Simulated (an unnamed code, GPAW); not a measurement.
# Photoemission of Si(111) with F on 25 % of the top atoms and H on the rest

Aim: core-level components, unfolded bands and work function of Si(111) with F on 25 % of the top atoms and H on the rest.

Main program and level: the unnamed code and GPAW 26.7.0; DFT, PBE, plane-wave PAW, default files, scalar-relativistic, in the first sound run; inputs show where later runs differ.

### Step 1. Set-up

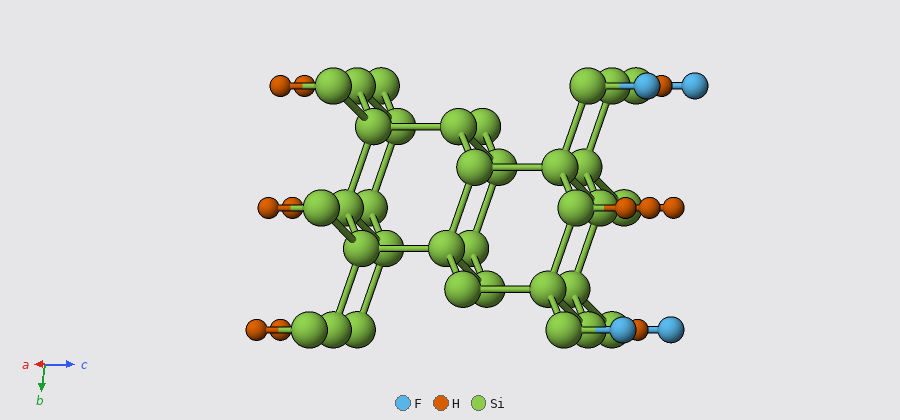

The starting structure, seen from the side, with the c axis across the page (fluorine blue, hydrogen orange, silicon green). Some periodic images of atoms are drawn too.

The cell holds 32 atoms: 1 F, 7 H and 24 Si. Its edges and angles: a = 7.679 Å, b = 7.679 Å, c = 24.144 Å, α = 90.0°, β = 90.0°, γ = 60.0°. It derives from Si. How the cell was made: terminated face; group: F; share of top atoms: 0.25; rest: H; oxygen in back bonds: 0; lower face: H. Regions: ad, 4 atoms (1 F and 3 H); L1, 4 atoms (4 Si); L2, 4 atoms (4 Si); L3, 4 atoms (4 Si); mid, 4 atoms (4 Si); rest, 12 atoms (8 Si and 4 H). Vacuum lies along c.

### Step 2. Relaxing the atoms

The cut or typed positions aren't at rest, and spectra shift with geometry, so the relaxation comes first. 12 atoms are held to stand for the bulk. A dipole correction cancels the field between unlike faces.

File input.yaml:

```yaml
crystal:
  lattice:
    - [7.6791796437, 0.0, 0.0]
    - [3.8395898218, 6.6503646517, 0.0]
    - [0.0, 0.0, 24.1437769138]
  atoms:
    - { symbol: F, position: [0.0, 0.0, 0.710070217] }
    - { symbol: H, position: [0.5, 0.0, 0.699301397] }
    - { symbol: H, position: [0.0, 0.5, 0.699301397] }
    - { symbol: H, position: [0.5, 0.5, 0.699301397] }
    - { symbol: Si, position: [0.0, 0.0, 0.642557996] }
    - { symbol: Si, position: [0.5, 0.0, 0.642557996] }
    - { symbol: Si, position: [0.0, 0.5, 0.642557996] }
    - { symbol: Si, position: [0.5, 0.5, 0.642557996] }
    - { symbol: Si, position: [0.833333333, 0.333333333, 0.610096091] }
    - { symbol: Si, position: [0.333333333, 0.333333333, 0.610096091] }
    - { symbol: Si, position: [0.833333333, 0.833333333, 0.610096091] }
    - { symbol: Si, position: [0.333333333, 0.833333333, 0.610096091] }
    - { symbol: Si, position: [0.833333333, 0.333333333, 0.512710377] }
    - { symbol: Si, position: [0.333333333, 0.333333333, 0.512710377] }
    - { symbol: Si, position: [0.833333333, 0.833333333, 0.512710377] }
    - { symbol: Si, position: [0.333333333, 0.833333333, 0.512710377] }
    - { symbol: Si, position: [0.166666667, 0.166666667, 0.480248472] }
    - { symbol: Si, position: [0.666666667, 0.166666667, 0.480248472] }
    - { symbol: Si, position: [0.166666667, 0.666666667, 0.480248472] }
    - { symbol: Si, position: [0.666666667, 0.666666667, 0.480248472] }
    - { symbol: Si, position: [0.166666667, 0.166666667, 0.382862757] }
    - { symbol: Si, position: [0.666666667, 0.166666667, 0.382862757] }
    - { symbol: Si, position: [0.166666667, 0.666666667, 0.382862757] }
    - { symbol: Si, position: [0.666666667, 0.666666667, 0.382862757] }
    - { symbol: Si, position: [0.0, 0.0, 0.350400852] }
    - { symbol: Si, position: [0.5, 0.0, 0.350400852] }
    - { symbol: Si, position: [0.0, 0.5, 0.350400852] }
    - { symbol: Si, position: [0.5, 0.5, 0.350400852] }
    - { symbol: H, position: [0.0, 0.0, 0.289929783] }
    - { symbol: H, position: [0.5, 0.0, 0.289929783] }
    - { symbol: H, position: [0.0, 0.5, 0.289929783] }
    - { symbol: H, position: [0.5, 0.5, 0.289929783] }
kpoints:
  mp_grid: { grid: [3, 3, 1] }
scf:
  occupations: { method: fermi_dirac, width: 0.02 }
  n_extra_bands: 23
hamiltonian:
  xc: pbe
  pseudopotentials: { kind: paw }
output:
  forces: true
  write_potential: true
  volumetric_format: []
efield:
  axis: 3
  dipole_correction: true
relax:
  f_tol: 0.03
  max_steps: 70
  constraints: [{ sites: [20, 21, 22, 23, 24, 25, 26, 27, 28, 29, 30, 31] }]
```

Command:

```
dft run input.yaml --threads 8 --pin off --max-ram 24576MiB --backend cpu --events-out ev --progress --plain --runs-dir out
```

Numbers of over 12 decimals in the logs are rounded to 6 here.

What it wrote:

```text
scf.n_extra_bands = 23 over 55 filled bands (N_el = 110.0): the run solves 78 bands
Engine: dft, aarch64-unknown-linux-gnu
Pseudopotentials: kind: paw
Pseudopotential: F, paw, valence charge 7, recommended cutoff 420 eV (normal), F.paw
Pseudopotential: H, paw, valence charge 1, recommended cutoff 420 eV (normal), H.paw
Pseudopotential: Si, paw, valence charge 4, recommended cutoff 420 eV (normal), Si.paw
Functional definition: PBE
  parameter kappa = 0.804
  parameter beta = 0.066725
  exchange = pbe_x(kappa = kappa, mu = beta*pi^2/3)
  correlation = pbe_c(beta = beta)
Crystal: 32 atoms, lattice volume = 1233.007 Å³
Basis set: ecut = 420 eV, 24051 PW (Γ), exchange–correlation on 108×108×324 points (8 copies of the dense FFT grid, shifted against one another)
Bands: 78, of which v1, the nominal top of the filled ones, is band 55 counted from 1 (54 counted from 0)
Symmetry: 6 space group operations
Space group: P3m1 (ITA 156), of the structure as read, at distance tolerance 1.1e-4 Å
k-points: 3 of 9 (time reversal used)
Non-local potential: F, projectors of the file, l = 0: 2, l = 1: 2, l = 2: 1
Non-local potential: H, projectors of the file, l = 0: 2, l = 1: 1
Non-local potential: Si, projectors of the file, l = 0: 2, l = 1: 2, l = 2: 2
PAW form: soft (Blöchl's): semilocal exchange-correlation on the pseudo side does not see the compensation charge
PAW one-centre angular grid: F, 110 points (default); XC on 64 Gauss nodes
PAW one-centre angular grid: H, 110 points (default); XC on 64 Gauss nodes
PAW one-centre angular grid: Si, 110 points (default); XC on 64 Gauss nodes
Initial density: superposition of atomic densities (neutral atoms: chi_scale 0, normalization atom), corrected by the library's trained network
Initial wavefunctions: pseudopotential atomic-orbital guess
Functional: x = pbe(κ = 0.804, μ = 0.219515), c = pbe(β = 0.066725)
SCF iter   1: F=—  HF=-16178.348938 eV  |F-HF|=—  |Δ(HF+E_count)|=         —  Δρ=2.05e-3  dr2=5.28e-1  ethr=1.77e-3  p=-0.109 e·Å  D=-1.61e-2 V/Å  ΔV_dip=0.39 eV  dr2_dipole=3.14e-3  V_vac-E_F(+/−)=4.12/3.73 eV  ⟨swp⟩=8.3  Hψ=1326  notcnv=0  defer=11
efield: sawtooth ramp at fractional position 0.9500 (placed from the atoms, in the widest stretch of the axis that holds none; the zero of the levels goes with the place), width 0.1000; the density the first Hamiltonian is built on has a dipole p = -0.109 e·Å; the dipole correction subtracts the counter field D = -1.61e-2 V/Å, which shifts the + side's vacuum level by +0.39 eV against the − side's; the planar-averaged density in the ramp window peaks in size at 1.2e-5 e/Å³
preconditioner: auto → Resta (q_TF=auto, 1.824 Å⁻¹)  ε∞=2.9  [insulator: Δε(μ)=1.100 eV  Ē_g=8.033 eV  σ=0.020 eV  W_gap=1.00  n_scr=122 (ndim 8)  ℏωp=11.0 eV  f_vac=0.516  D(μ)=0.00/eV (n_scr^D=0)  ε∞_Penn≈2.9  vacuum switching on, ρ_ref=4.7e-3 e/Å³]
SCF iter   2: F=—  HF=-16178.269814 eV  |F-HF|=—  |Δ(HF+E_count)|=   7.91e-2  Δρ=9.52e-4  dr2=2.92e-2  ethr=4.80e-4  p=-0.082 e·Å  D=-1.21e-2 V/Å  ΔV_dip=0.29 eV  dr2_dipole=2.95e-3  V_vac-E_F(+/−)=4.45/4.16 eV  ⟨swp⟩=3.7  Hψ=352  notcnv=0  defer=45
SCF iter   3: F=—  HF=-16178.267147 eV  |F-HF|=—  |Δ(HF+E_count)|=   2.67e-3  Δρ=3.89e-4  dr2=3.92e-3  ethr=2.66e-5  p=-0.114 e·Å  D=-1.68e-2 V/Å  ΔV_dip=0.40 eV  dr2_dipole=2.25e-4  V_vac-E_F(+/−)=4.48/4.08 eV  ⟨swp⟩=3.3  Hψ=350  notcnv=0  defer=45
SCF iter   4: F=—  HF=-16178.268796 eV  |F-HF|=—  |Δ(HF+E_count)|=   1.65e-3  Δρ=1.81e-4  dr2=1.42e-3  ethr=3.56e-6  p=-0.107 e·Å  D=-1.57e-2 V/Å  ΔV_dip=0.38 eV  dr2_dipole=4.07e-4  V_vac-E_F(+/−)=4.50/4.12 eV  ⟨swp⟩=2.0  Hψ=375  notcnv=0  defer=45
SCF iter   5: F=—  HF=-16178.269000 eV  |F-HF|=—  |Δ(HF+E_count)|=   2.04e-4  Δρ=9.01e-5  dr2=1.27e-4  ethr=1.29e-6  p=-0.121 e·Å  D=-1.77e-2 V/Å  ΔV_dip=0.43 eV  dr2_dipole=9.70e-6  V_vac-E_F(+/−)=4.56/4.13 eV  ⟨swp⟩=2.0  Hψ=309  notcnv=0  defer=45
SCF iter   6: F=-16178.268984 eV  HF=-16178.268989 eV  |F-HF|=4.67e-6  |Δ(HF+E_count)|=   1.06e-5  Δρ=4.53e-5  dr2=1.84e-5  ethr=2.05e-8  p=-0.120 e·Å  D=-1.76e-2 V/Å  ΔV_dip=0.42 eV  dr2_dipole=1.05e-6  V_vac-E_F(+/−)=4.56/4.14 eV  ⟨swp⟩=11.0  Hψ=2153  notcnv=0
SCF 1 converged in 6 iterations: F = -16178.268984 eV  dr2 = 1.84e-5
  greatest PAW one-centre occupation: 0.932 electrons in one spin orbital (limit 2), on the F atom at site 0 (counted from 0), in its partial waves of l = 0
relax step   1: F+E_penalty+E_count = -16178.26898431 eV  Δ(F+E_penalty+E_count) = +0.000e0 eV  max|allowed force component| = 2.872e0 eV/Å  Δτ_max = 0.0000 Å  (6 SCF iters, dr2 threshold 2.25e-5 eV, accepted)
Initial density: handed on by an earlier stage of this run
Initial wavefunctions: those handed on with the density
iter 1 solved again at ethr=1.27e-4 eV; its pass at ethr=3.10e-3 eV (dr2=1.40e-1 eV) is discarded
SCF iter   1: F=—  HF=-16178.739880 eV  |F-HF|=—  |Δ(HF+E_count)|=         —  Δρ=4.13e-3  dr2=1.41e-1  ethr=1.27e-4  p=-0.120 e·Å  D=-1.76e-2 V/Å  ΔV_dip=0.42 eV  dr2_dipole=7.46e-4  V_vac-E_F(+/−)=4.54/4.11 eV  ⟨swp⟩=2.0  Hψ=749  notcnv=0  defer=45
efield: sawtooth ramp at fractional position 0.9500 (handed on by an earlier solve), width 0.1000; the density the first Hamiltonian is built on has a dipole p = -0.120 e·Å; the dipole correction subtracts the counter field D = -1.76e-2 V/Å, which shifts the + side's vacuum level by +0.42 eV against the − side's; the planar-averaged density in the ramp window peaks in size at 1.8e-6 e/Å³
preconditioner: auto → Resta (q_TF=auto, 1.824 Å⁻¹)  ε∞=2.9  [insulator: Δε(μ)=1.059 eV  Ē_g=7.985 eV  σ=0.020 eV  W_gap=1.00  n_scr=122 (ndim 8)  ℏωp=11.0 eV  f_vac=0.509  D(μ)=0.00/eV (n_scr^D=0)  ε∞_Penn≈2.9  vacuum switching on, ρ_ref=4.6e-3 e/Å³]
SCF iter   2: F=—  HF=-16178.711360 eV  |F-HF|=—  |Δ(HF+E_count)|=   2.85e-2  Δρ=1.99e-3  dr2=2.93e-2  ethr=1.27e-4  p=-0.139 e·Å  D=-2.03e-2 V/Å  ΔV_dip=0.49 eV  dr2_dipole=9.33e-7  V_vac-E_F(+/−)=4.60/4.11 eV  ⟨swp⟩=2.3  Hψ=289  notcnv=0  defer=45
SCF iter   3: F=—  HF=-16178.706724 eV  |F-HF|=—  |Δ(HF+E_count)|=   4.64e-3  Δρ=4.05e-4  dr2=2.84e-3  ethr=2.67e-5  p=-0.130 e·Å  D=-1.91e-2 V/Å  ΔV_dip=0.46 eV  dr2_dipole=6.94e-4  V_vac-E_F(+/−)=4.59/4.12 eV  ⟨swp⟩=3.0  Hψ=360  notcnv=0  defer=45
SCF iter   4: F=—  HF=-16178.706343 eV  |F-HF|=—  |Δ(HF+E_count)|=   3.80e-4  Δρ=1.12e-4  dr2=5.31e-4  ethr=2.58e-6  p=-0.145 e·Å  D=-2.13e-2 V/Å  ΔV_dip=0.51 eV  dr2_dipole=2.78e-4  V_vac-E_F(+/−)=4.62/4.10 eV  ⟨swp⟩=2.0  Hψ=423  notcnv=0  defer=45
[...]
SCF iter   3: F=—  HF=-16178.797622 eV  |F-HF|=—  |Δ(HF+E_count)|=   7.65e-4  Δρ=5.32e-5  dr2=2.33e-5  ethr=7.43e-8  p=-0.158 e·Å  D=-2.31e-2 V/Å  ΔV_dip=0.56 eV  dr2_dipole=9.89e-7  V_vac-E_F(+/−)=4.68/4.12 eV  ⟨swp⟩=2.0  Hψ=341  notcnv=0  defer=45
SCF iter   4: F=—  HF=-16178.797616 eV  |F-HF|=—  |Δ(HF+E_count)|=   5.55e-6  Δρ=9.25e-6  dr2=8.74e-7  ethr=2.12e-8  p=-0.158 e·Å  D=-2.32e-2 V/Å  ΔV_dip=0.56 eV  dr2_dipole=8.36e-8  V_vac-E_F(+/−)=4.68/4.12 eV  ⟨swp⟩=2.0  Hψ=354  notcnv=0  defer=45
SCF iter   5: F=—  HF=-16178.797616 eV  |F-HF|=—  |Δ(HF+E_count)|=   1.22e-7  Δρ=3.28e-6  dr2=4.54e-7  ethr=7.95e-10  p=-0.158 e·Å  D=-2.32e-2 V/Å  ΔV_dip=0.56 eV  dr2_dipole=1.93e-7  V_vac-E_F(+/−)=4.68/4.12 eV  ⟨swp⟩=2.0  Hψ=354  notcnv=0  defer=45
SCF iter   6: F=-16178.797616 eV  HF=-16178.797616 eV  |F-HF|=3.47e-9  |Δ(HF+E_count)|=   5.49e-8  Δρ=1.11e-6  dr2=1.82e-8  ethr=9.09e-11  p=-0.158 e·Å  D=-2.32e-2 V/Å  ΔV_dip=0.56 eV  dr2_dipole=2.42e-9  V_vac-E_F(+/−)=4.68/4.12 eV  ⟨swp⟩=8.0  Hψ=1683  notcnv=0
SCF 5 converged in 6 iterations: F = -16178.797616 eV  dr2 = 1.82e-8
relax step   5: F+E_penalty+E_count = -16178.79761611 eV  Δ(F+E_penalty+E_count) = -4.404e-4 eV  max|allowed force component| = 2.074e-3 eV/Å  Δτ_max = 0.0071 Å  (6 SCF iters, accepted)
NSCF: frozen V_eff on 3 k-points
the band table was solved once a step of the walk had ended and its energy, with any forces and stress, was formed, with the checks that follow a solve (1598 applications of the Hamiltonian). They found nothing against the state; the energy, forces and stress were not computed again (output.eigenvalues in the input reference)
WARN: The output density's exchange-correlation potential varies sharply where the density is thin. Do not read a vacuum level from v_tot or v_xc, or from such a field of the output density. On a cell that repeats whose density bears no net charge and no dipole along the vacuum's axis use v_es (v_loc + v_h of the components); under efield.dipole_correction with no amplitude use v_es + v_field, which holds any externa [...]
SCF converged after 6 iterations
Free energy (F): -16178.797616 eV
Harris-Foulkes:  -16178.797616 eV  (|F-HF|=3.47e-9)
Internal energy: -16178.797616 eV  (E = F + TS)
E sigma→0 (E₀):  -16178.797616 eV
Fermi energy:    0.089925 eV
Dipole field:    D = -0.023171 V/Å  (p = -0.157889 e·Å, saw-weighted, corrected)
Work function:   Φ+ = 4.6763 eV   Φ− = 4.1168 eV
Levels:          The Fermi level and band energies are counted from a zero that moves with the ramp; work functions are not
--- Per-component energies (eV) ---
  E_band       = -637.168928
  E_kinetic    = 1270.555617
  E_local      = -28895.977813  (includes V_loc(G=0)·N_el)
  E_nonlocal   = 707.919967
  E_hartree    = 13856.396998
  E_xc         = -1464.832592
  E_vxc        = -1301.702798  (∫ρ·V_xc dr)
  E_paw        = -12512.372160  (= ΣΔE_a)
  E_vpaw       = -131.301952  (= ΣTr[D̂ρ^β])
  E_aug_tail   = -0.006504  (compensation charges beyond the density's cutoff)
  E_efield     = 0.001829  (sawtooth field / dipole correction)
  E_vefield    = 0.550359  (∫n·V_field dr)
  E_ewald      = 10859.517041
  E_smearing   = -0.000000  (= −TS)
  E_closure    = -0.000000  (closes the sum)
  Σ components = -16178.797616   (vs F -16178.797616, Δ=0.00e0)
--- Forces (eV/Å), atoms counted from 1 ---
  atom   1  F     -0.00000000    -0.00000000     0.00207379
  atom   2  H     -0.00000000     0.00091743    -0.00116639
  atom   3  H      0.00079452    -0.00045871    -0.00116639
  atom   4  H     -0.00079452    -0.00045871    -0.00116639
  atom   5  Si    -0.00000000    -0.00000000    -0.00130635
  atom   6  Si    -0.00000000     0.00047539    -0.00033913
  atom   7  Si     0.00041170    -0.00023769    -0.00033913
  atom   8  Si    -0.00041170    -0.00023769    -0.00033913
  atom   9  Si     0.00000000    -0.00038738     0.00083783
  atom  10  Si     0.00000000     0.00000000     0.00126265
  atom  11  Si     0.00033548     0.00019369     0.00083783
  atom  12  Si    -0.00033548     0.00019369     0.00083783
  atom  13  Si    -0.00000000     0.00027390     0.00051503
  atom  14  Si    -0.00000000    -0.00000000    -0.00112384
  atom  15  Si    -0.00023720    -0.00013695     0.00051503
  atom  16  Si     0.00023720    -0.00013695     0.00051503
  atom  17  Si    -0.00044258    -0.00025552     0.00006093
  atom  18  Si     0.00044258    -0.00025552     0.00006093
  atom  19  Si    -0.00000000     0.00051104     0.00006093
  atom  20  Si     0.00000000     0.00000000     0.00004752
  atom  21  Si     0.00098135     0.00056658    -0.07348730
  atom  22  Si    -0.00098135     0.00056658    -0.07348730
  atom  23  Si     0.00000000    -0.00113317    -0.07348730
  atom  24  Si    -0.00000000    -0.00000000    -0.07687378
  atom  25  Si     0.00000000     0.00000000     0.85435808
  atom  26  Si     0.00000000    -0.00209901     0.84923642
  atom  27  Si    -0.00181779     0.00104950     0.84923642
  atom  28  Si     0.00181779     0.00104950     0.84923642
  atom  29  H     -0.00000000     0.00000000    -0.77602235
  atom  30  H     -0.00000000    -0.00000483    -0.77648556
  atom  31  H     -0.00000418     0.00000242    -0.77648556
  atom  32  H      0.00000418     0.00000242    -0.77648556
  max |Σ_I F_I| component: 6.88e-5 eV/Å
--- Band table (eV) ---
  k-point 0: bands = [... 51 lower, -0.8899, -0.8899, -0.4546, -0.4546, 0.6271, 0.6602, 0.6602, 1.0677, ... 19 higher]
  k-point 1: bands = [... 51 lower, -1.7334, -1.4906, -1.3792, -0.8512, 0.7839, 1.3618, 1.4763, 1.5983, ... 19 higher]
  k-point 2: bands = [... 51 lower, -2.2157, -1.7670, -1.6245, -1.5966, 1.6799, 2.0553, 2.1091, 2.1331, ... 19 higher]
--- Relaxed structure (5 steps of the walk, 5 accepted, 0 SCFs on fresh bases) ---
  F+E_penalty+E_count = -16178.79761611 eV   max|allowed force component| = 2.074e-3 eV/Å
  atoms:
    - { symbol: F, position: [0, 0, 0.710387] }
    - { symbol: H, position: [0.500338, -0.000675915, 0.706141] }
    - { symbol: H, position: [-0.000675915, 0.500338, 0.706141] }
    - { symbol: H, position: [0.500338, 0.500338, 0.706141] }
    - { symbol: Si, position: [0, 0, 0.642601] }
    - { symbol: Si, position: [0.499845, 0.000310845, 0.643923] }
    - { symbol: Si, position: [0.000310845, 0.499845, 0.643923] }
    - { symbol: Si, position: [0.499845, 0.499845, 0.643923] }
    - { symbol: Si, position: [0.832677, 0.334647, 0.611607] }
    - { symbol: Si, position: [0.333333, 0.333333, 0.611785] }
    - { symbol: Si, position: [0.832677, 0.832677, 0.611607] }
    - { symbol: Si, position: [0.334647, 0.832677, 0.611607] }
    - { symbol: Si, position: [0.833505, 0.332989, 0.513678] }
    - { symbol: Si, position: [0.333333, 0.333333, 0.513955] }
    - { symbol: Si, position: [0.833505, 0.833505, 0.513678] }
    - { symbol: Si, position: [0.332989, 0.833505, 0.513678] }
    - { symbol: Si, position: [0.166792, 0.166792, 0.480645] }
    - { symbol: Si, position: [0.666416, 0.166792, 0.480645] }
    - { symbol: Si, position: [0.166792, 0.666416, 0.480645] }
    - { symbol: Si, position: [0.666667, 0.666667, 0.480639] }
    - { symbol: Si, position: [0.166667, 0.166667, 0.382862757] }
    - { symbol: Si, position: [0.666667, 0.166667, 0.382862757] }
    - { symbol: Si, position: [0.166667, 0.666667, 0.382862757] }
    - { symbol: Si, position: [0.666667, 0.666667, 0.382862757] }
    - { symbol: Si, position: [0.0, 0.0, 0.350400852] }
    - { symbol: Si, position: [0.500000, 0.0, 0.350400852] }
    - { symbol: Si, position: [-2.7755575615628914e-17, 0.500000, 0.350400852] }
    - { symbol: Si, position: [0.500000, 0.500000, 0.350400852] }
    - { symbol: H, position: [0.0, 0.0, 0.289929783] }
    - { symbol: H, position: [0.500000, 0.0, 0.289929783] }
    - { symbol: H, position: [-2.7755575615628914e-17, 0.500000, 0.289929783] }
    - { symbol: H, position: [0.500000, 0.500000, 0.289929783] }
```

Run time: 22 s. Hardware: 8 threads of Arm Neoverse V1, shared host; peak memory 1.7 GiB.

Step by step:

```csv
step,energy less that of the first step (eV),largest force component (eV/Å)
1,0.0000,2.8717
2,-0.4373,1.0985
3,-0.5269,0.0994
4,-0.5282,0.0310
5,-0.5286,0.0021
```

The run keeps the 6 symmetry operations that it works with, so distortions that break them were not tested.

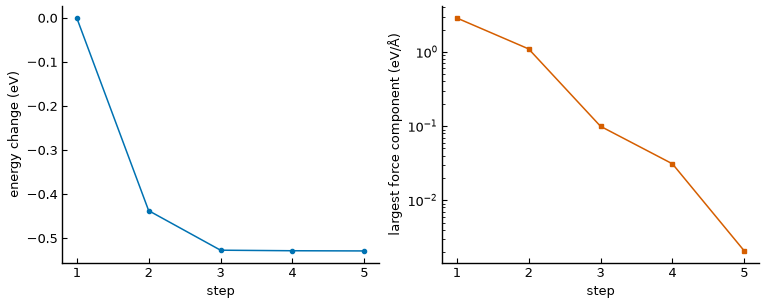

Energy and largest force along the relaxation.

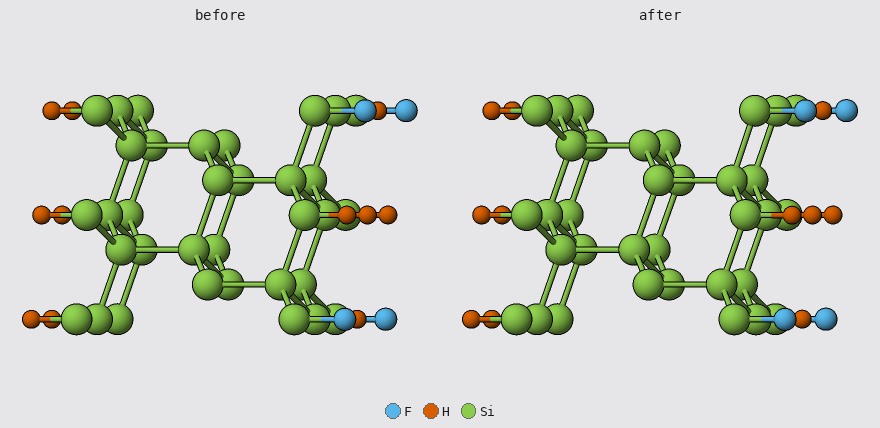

Before and after, at one scale.

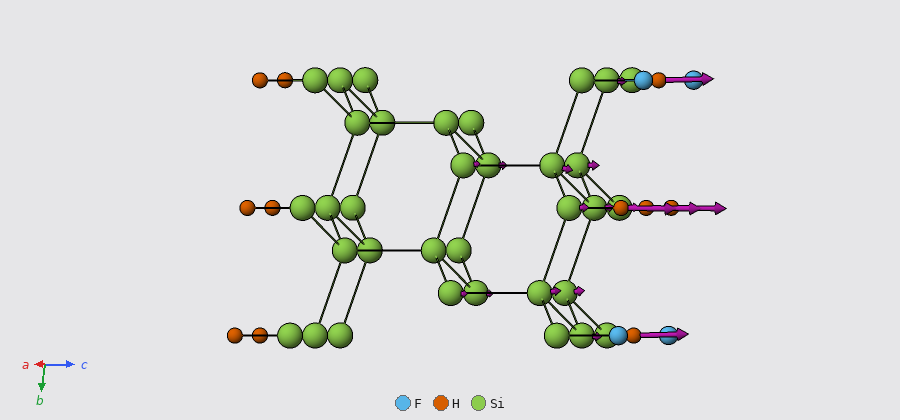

Displacements in the relaxation, exaggerated; the longest in the cell stands for 0.17 Å. Some periodic images of atoms are drawn too.

The atoms that moved most (Å):

```csv
atom,dx,dy,dz,length
H3,-0.004,0.002,0.165,0.165
H2,0.000,-0.004,0.165,0.165
H4,0.004,0.002,0.165,0.165
Si10,0.000,0.000,0.041,0.041
Si9,0.000,0.009,0.036,0.038
Si12,0.008,-0.004,0.036,0.038
Si11,-0.008,-0.004,0.036,0.038
Si8,-0.002,-0.001,0.033,0.033
```

Numbers from this step:

| Property | Result |
| --- | --- |
| free energy | -16178.7976 eV |
| Fermi energy | 0.08993 eV |
| symmetry operations | 6 |
| gap on the k-mesh | 1.082 eV |
| ionisation potential, upper face | 5.221 eV |
| upper vacuum level less the lowest empty level (Kohn–Sham affinity) | 4.139 eV |
| ionisation potential, lower face | 4.661 eV |

The relaxation ends 17 meV an atom lower, with a largest force component of 0.0021 eV/Å on the free atoms.

(Part 1 of 3 ends here.)

[Logs are printed without paths, hosts, clocks, repeated set-up lines and the standing remarks that a program may print on its own settings, such as how far it seeks lower states.]

[Hosts, paths, dates, database ids (printed as entryN), source tags and the programs' standing remarks are cut or masked in the printed files.]

[Maps of the electrostatic potential energy from the unnamed code leave out the sawtooth potential of an applied field or a dipole correction, so their vacuum need not be flat; work functions include it.]
